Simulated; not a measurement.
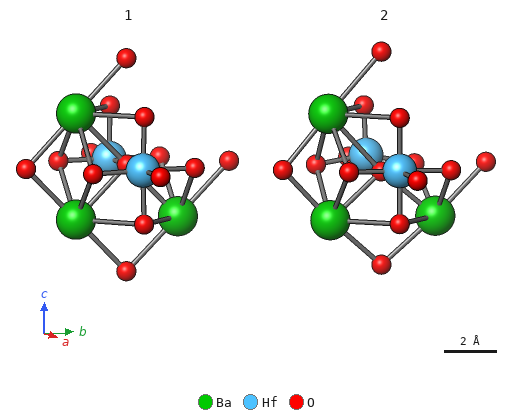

Two geometries of a defect cell of composition Ba$_{7}$Hf$_{8}$O$_{23}$, drawn at one scale. One is the start of a relaxation, the other its converged end. The picture is a ball-and-stick view of the atoms within 4.2 Å of the atom that moves most (axes of the cell of the calculation (origin shifted)), seen slightly off an axis.

All numbers below come from DFT, PBEsol, PAW, plane waves. Settings: plane-wave cutoff 420 eV; k-point mesh 1 × 1 × 1; mesh shifted by (0.25, 0.25, 0.25); no spin polarisation; atoms relaxed in a fixed cell; force threshold 0.03 eV/Å; at most 80 steps.

> Which one is relaxed?

Structure 2 is the relaxed one. The largest move is that of an O atom, 0.28 Å roughly along [−1 −1 −3]. By element the largest moves are O 0.28 Å, Hf 0.19 Å, Ba 0.17 Å. The cell stays as it was. Near-neighbour distances that change, for instance: Ba–O 2.920 → 3.210 Å, Ba–O 2.940 → 3.214 Å, Ba–O 2.935 → 2.792 Å, Ba–O 2.969 → 2.830 Å. Bond angles that change, for instance: O–Hf–O 178.6° → 159.8°, Hf–O–Hf 178.3° → 161.2°, O–Hf–O 89.6° → 103.6°. After 5 accepted moves (6 points after the start) the energy has fallen by 4.085 eV per cell of the calculation. Largest force component: 5.6 eV/Å at the start, 0.018 eV/Å at the end. The line search rejected the trial step at point 5 of the run, counted from 0.

Limits of the set-up: the periodic images lie only 8.3 Å apart, so the values are limited by the cell's size.

Cost: a run of the PBEsol relaxation behind this (38 atoms in its input) took 23 s of wall time on 8 threads of Intel Xeon Platinum 8488C. The command was `dft run in.yaml --threads 8 --pin off --max-ram 13300MiB --runs-dir r --events-out ev --progress --plain`. The host was shared with other jobs. The program was a development build.
